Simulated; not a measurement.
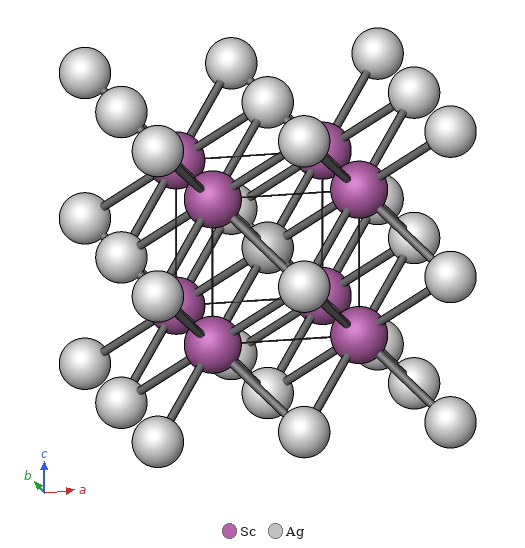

An orthographic ball-and-stick view of the structure, slightly off an axis. The conventional unit cell is outlined; an atom on or near a face, edge or corner is repeated at each equivalent position. Bonded neighbours in the next cells are drawn too, in fainter colours. Cell: a = 3.44 Å, b = 3.44 Å, c = 3.44 Å, α = 90.00°, β = 90.00°, γ = 90.00°.

Origin of the cell: a structure type filled with these elements by a generator (whether the compound takes this form wasn't checked). Earlier steps of the study may have refined or changed the cell and positions. The program was used for an electronic-structure calculation on it.

**What is this?**

Formula: ScAg. It takes space group Pm-3m (No. 221) on a primitive cubic lattice. Among the common structure types it is caesium chloride (CsCl, B2) type. With Z = 1, the cell contains 1 Sc, 1 Ag. Sc is linked to eight Ag in a cubic arrangement at about 3.0 Å. About every Ag there are eight Sc in a cubic arrangement at about 3.0 Å. The bonds build a three-dimensional framework.

Setup: DFT PBE, scalar-relativistic, plane waves, PAW; E_cut = 420 eV, k-points about 0.13 Å⁻¹ apart, Gaussian smearing of 0.1 eV, no spin polarisation.

**Classify it as metallic or gapped, with the value.**

No gap: in this calculation bands cross the Fermi level.

**What does a Bader analysis give?**

Sc +1.44 e; Ag -1.44 e.

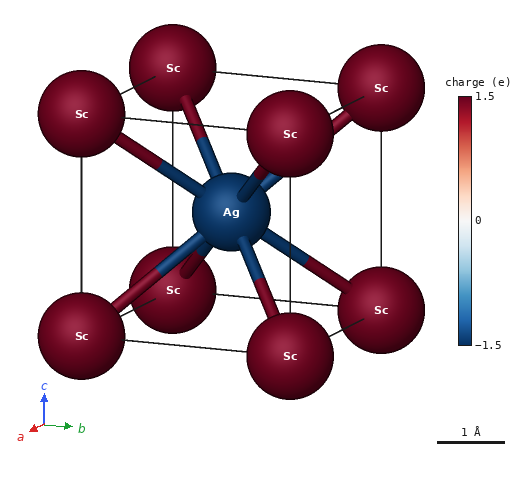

The atoms coloured by those charges. The run's cell of 2 atoms is drawn, so axes and origin can differ from the first picture.

**Are forces and stress small enough to call this relaxed?**

Yes. All forces vanish to within 0.01 eV/Å. The pressure is 0.0 GPa, close to zero.

The PBE single point behind this (2 atoms in its input) needed 37 s of wall time on one thread of Arm Neoverse V2, with a peak memory of 0.65 GiB. Launch command: `dft run input.yaml --threads 1 --pin off --max-ram 2048MiB --backend cpu --events-out ev --progress --plain --runs-dir out`. The host was shared, so the time is rough. The program was a development build.
